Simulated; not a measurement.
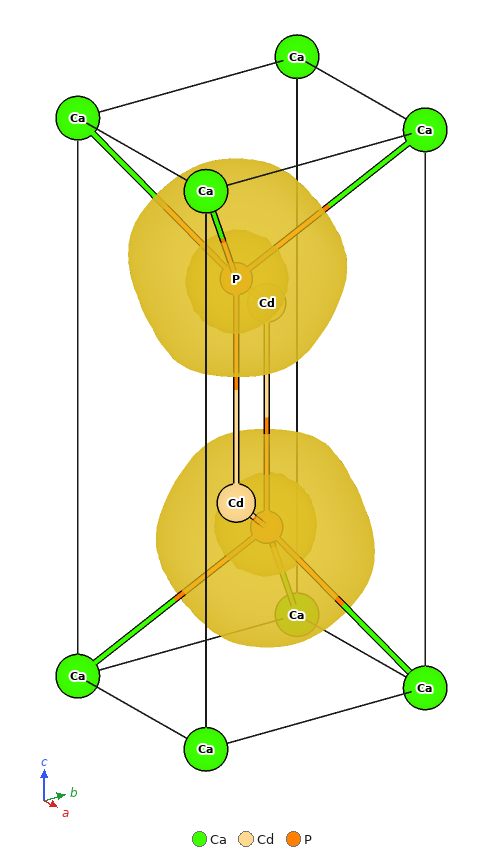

Figure. CaCd2P2. Isosurface of the electron localisation function at 0.65 (yellow), seen slightly off an axis. Only the valence region is drawn (cores and ρ < 0.01 e/Å³ removed). Sticks mark near contacts.

Space group P-3m1; a generated structure, not necessarily the stable one; changed on purpose from its base cell (volume × 0.97, shape and atoms relaxed).

All numbers below come from an electronic-structure code, DFT PBE, scalar-relativistic, plane waves, PAW.

In a PAW calculation such maps are meaningful between the atoms, not at the nuclei.

> Identify the bonds, lone pairs and shells in this picture.

At this value the surface marks out two regions wrapped around P (the valence shell of each), counted in one cell of 5 atoms. Regions shared between cells count once. Profiles from the grid: Cd–P (2.61 Å): the ELF peaks at about 0.85 in the valence shell of P, 0.8 Å from its nucleus, and is about 0.35 at the midpoint. Ca–P (2.97 Å): the ELF peaks at about 0.85 in the valence shell of P, 0.9 Å from its nucleus, and is about 0.30 at the midpoint.

> Does the calculation give a band gap?

It is gapped, with a Kohn–Sham gap of 0.92 eV on the k-point mesh (the band edges may lie off the mesh, which would make the gap smaller).

Cost: the PBE fixed-volume relaxation behind this (5 atoms in its input) took 12 s of wall time on one thread of Intel Xeon 6975P-C (Granite Rapids), with a peak memory of 0.49 GiB. The command was `dft run input.yaml --threads 1 --pin off --max-ram 2560MiB --backend cpu --events-out ev --progress --plain --runs-dir out`. The host was shared, and the program was a development build.
